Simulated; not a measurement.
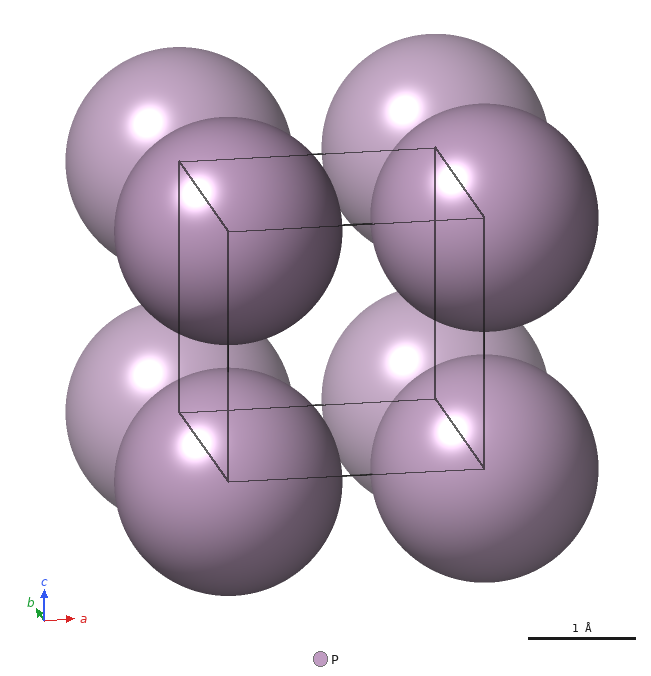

Space-filling representation of a periodic structure, projected slightly off an axis. The wireframe shows the conventional unit cell.

P, simple cubic (α-Po type), space group Pm-3m (No. 221), a = 2.444 Å, b = 2.444 Å, c = 2.444 Å, α = 90.00°, β = 90.00°, γ = 90.00°. Its origin is a structure type filled with this element by a generator (whether the element takes this form wasn't checked). Earlier steps of the study may have refined or changed the cell and positions. It was run through an electronic-structure code as a DFT input.

This one geometry was computed with an electronic-structure code (DFT, plane waves, PAW) at three levels of theory: PBE, r2SCAN and LDA.

Which level gives the highest pressure at this volume, and what does that say about its equilibrium volume?

Answer. Highest: PBE (0.0 GPa), which points to the largest equilibrium volume. Lowest, with the smallest volume: LDA (-4.9 GPa). Levels within 0.5 GPa of each other can't be told apart.

How does the band gap change with the level of theory?

Answer. All levels give a metal.

Collect the results in a table.

Answer.
| level | cutoff (eV) | k-mesh of the run's cell | gap (eV) | pressure (GPa) |
| --- | --- | --- | --- | --- |
| PBE | 420 | 22×22×22 | metal | 0.0 |
| r2SCAN | 500 | 22×22×22 | metal | -1.3 |
| LDA | 420 | 22×22×22 | metal | -4.9 |

Gaps are taken on the k-mesh, the band path or extra points of each run.

Wall times: PBE single point, 8.8 s; LDA single point, 8.9 s; r2SCAN single point, 15 s. They ran on one thread of Arm Neoverse V2. Launch command: `dft run input.yaml --threads 1 --pin off --max-ram 2560MiB --backend cpu --events-out ev --progress --plain --runs-dir out`. Each time covers all that its run computed. The hosts were shared, and the program was a development build.
